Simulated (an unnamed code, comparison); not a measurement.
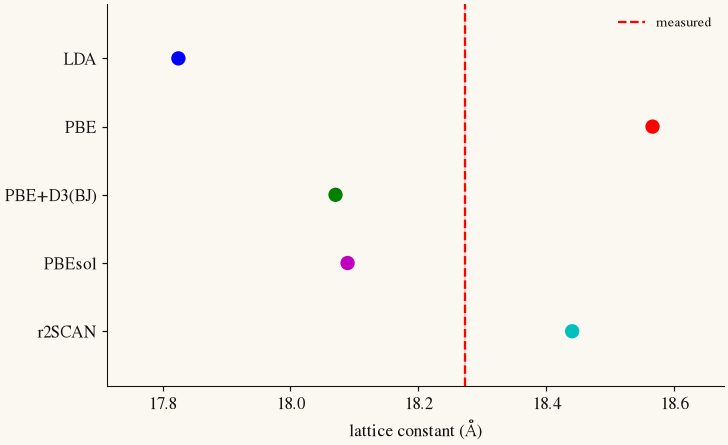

Computed with the unnamed code: density functional and related methods for the ideal system with static nuclei, beside a published experiment.

```csv
setting,value
measurement temperature,100 K
```

**Figure.** Lattice constant c (I4/mmm, standard setting) by several levels of theory beside the measured value for Sr₂ZnO₂Cu₂Se₂ (tetragonal Sr2Mn3Sb2O2 type), space group I4/mmm (No. 139).

The measurement: single crystal X-ray diffraction; undoped single crystal.

Settings: LDA: 420 eV, k mesh 12×12×12, own relaxed cell; PBE: 420 eV, k mesh 12×12×12, own relaxed cell; PBE+D3(BJ): 420 eV, k mesh 12×12×12, own relaxed cell; PBEsol: 420 eV, k mesh 12×12×12, own relaxed cell; r2SCAN: 500 eV, k mesh 12×12×12, own relaxed cell.

The measured value is 18.2727 ± 0.0015 Å. About equally near: r2SCAN; PBEsol; PBE+D3(BJ). From nearest to farthest: r2SCAN 18.44 (+0.9 %); PBEsol 18.09 (−1.0 %); PBE+D3(BJ) 18.07 (−1.1 %); PBE 18.57 (+1.6 %); LDA 17.82 (−2.5 %) (values in Å). The measurement lies within the span of the levels: LDA falls short and PBE overshoots, the usual pattern of over- and underbinding.

Note: about the measurement and the calculation: same lattice constant, measured at 100 K against static nuclei; runs made as convergence tests (coarser mesh, lower cutoff, thinner slab) are left out here.

Notes kept with the whole set of runs made for this paper; some concern runs or levels that aren't shown here:
- Warning in the output of PBE, cutoff lowered to 240 eV probe on 6×6×6, PBE, cutoff lowered to 240 eV prerelax on 8×8×8, PBE, cutoff lowered to 240 eV relax on 10×10×10, PBE, cutoff lowered to 240 eV tight on 10×10×10, PBE, cutoff lowered to 240 eV static on 10×10×10: Warning: basis.ecutwfc = 240 eV is below the records' recommended 420 eV, and the density's cutoff is lower with it unless basis.ecutrho_ratio is high enough to keep the records' density cutoff: compare with a run at a higher cutoff
- The HSE06 run 'scf' ended as timeout.
- The PBE run 'dielectric' ended as timeout.
- The PBE0 run 'scf' ended as timeout.
- The dielectric-dependent PBE0 run 'scf' ended as timeout.
- The r2SCAN run 'dielectric' ended as timeout.
- The r2SCANh run 'scf' ended as timeout.
- Levels not marked +SOC leave out spin-orbit coupling, which matters for the bands of elements this heavy.
- The levels marked 'coarse k mesh' or 'cutoff lowered' are unconverged on purpose, to show what the saving costs.
- The runs used are flagged as follows: the cutoff lies below the one recommended for the datasets (PBE, cutoff lowered to 240 eV probe on 6×6×6, PBE, cutoff lowered to 240 eV prerelax on 8×8×8, PBE, cutoff lowered to 240 eV relax on 10×10×10, PBE, cutoff lowered to 240 eV tight on 10×10×10).

Run times: 21 of the runs behind this (unnamed code; inputs of 9 atoms) took 5 s to 8.3 min of wall time each (median 1.9 min), on 1 to 8 threads of Arm Neoverse V1 or Intel Xeon 6975P-C (Granite Rapids). Among them: LDA single point, 8.9 s on 8 threads; PBE band structure, 12 s on 8 threads; r2SCAN single point, 17 s on 8 threads; PBE+D3(BJ) cell relaxation, 6 min on 4 threads; LDA cell relaxation, 6.2 min on 4 threads; r2SCAN cell relaxation, 8.3 min on 4 threads. Launch command of the longest: `dft run input.yaml --threads 4 --pin off --max-ram 10240MiB --backend cpu --events-out ev --progress --plain --runs-dir out`. This isn't a like-for-like benchmark. The hosts were shared with other jobs. The unnamed code was a development build.
